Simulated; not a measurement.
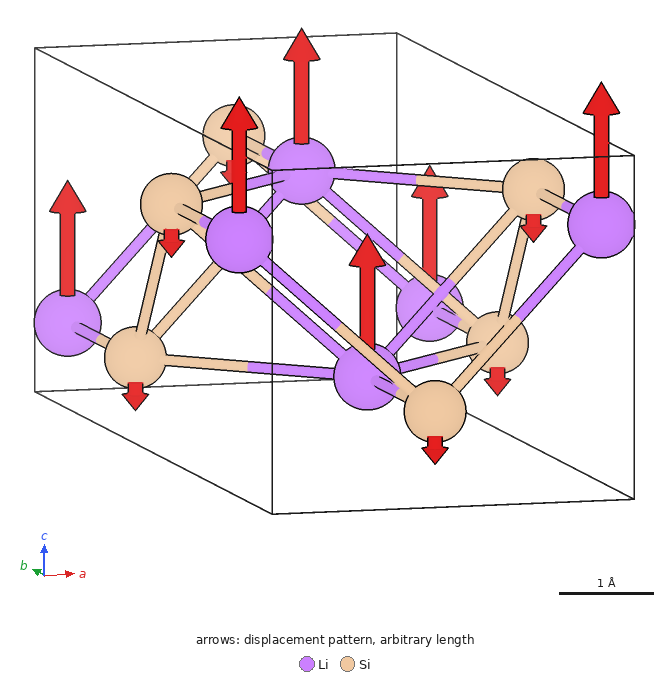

One vibrational mode of a crystal of LiSi (a generated structure) at the zone centre. The red arrows give the relative displacements of the atoms. A ball-and-stick model of the conventional cell (2 times the calculation's cell), seen slightly off an axis. Lengths and directions refer to the drawn axes.

Computed with DFT PBE, scalar-relativistic, plane waves, PAW.

Input file:
```yaml
crystal:
  lattice:
    - [2.0058332668, -4.6519978265, 0.0]
    - [2.0058332668, 4.6519978265, 0.0]
    - [0.0, 0.0, 3.7056973653]
  atoms:
    - { symbol: Li, position: [0.1383583597, 0.8616416403, 0.25] }
    - { symbol: Li, position: [0.8616416403, 0.1383583597, 0.75] }
    - { symbol: Si, position: [0.5758577248, 0.4241422752, 0.75] }
    - { symbol: Si, position: [0.4241422752, 0.5758577248, 0.25] }
basis:
  ecutwfc: 420
kpoints:
  mp_grid: { grid: [12, 12, 12] }
hamiltonian:
  xc: pbe
scf:
  occupations: { method: fermi_dirac, width: 0.15 }
output:
  eigenvalues: true
phonons:
  method: dfpt
  eigenvectors: true
  qmesh: [2, 2, 2]
  temperatures: { t_max: 1000, t_step: 100 }
  qpath:
    path:
      - [[0.0, 0.0, 0.0], [-0.5, 0.5, 0.0], [-0.29647835, 0.70352165, 0.0]]
      - [[0.29647835, 0.29647835, 0.0], [0.0, 0.0, 0.0], [0.0, 0.0, 0.5], [0.29647835, 0.29647835, 0.5]]
      - [[-0.29647835, 0.70352165, 0.5], [-0.5, 0.5, 0.5], [-0.5, 0.5, 0.0]]
      - [[0.0, 0.0, 0.0], [0.0, 0.5, 0.0], [0.0, 0.5, 0.5], [0.0, 0.0, 0.5], [-0.5, 0.5, 0.5]]
    npoints: 8
```

Launched with:
```bash
dft run input.yaml --threads 1 --pin off --max-ram 2560MiB --backend cpu --events-out ev --progress --plain --runs-dir out
```

The frequencies depend somewhat on the k-mesh and the smearing.

Q: What mode is this, and where does it lie in the spectrum?

A: This is the B₁u mode at 266 cm⁻¹, optical level 3 of 9, counted from below, infrared-active by symmetry. The Li sublattice moves against the Si sublattice, along c; the kinetic energy is shared as Li 80 %, Si 20 %. In this calculation the crystal has no gap, so free carriers would screen its infrared response.

Run time: the PBE phonon run behind this took 14 min of wall time on one thread of Arm Neoverse V2, with a peak memory of 1.2 GiB. The host was shared with other jobs. The program was a development build.
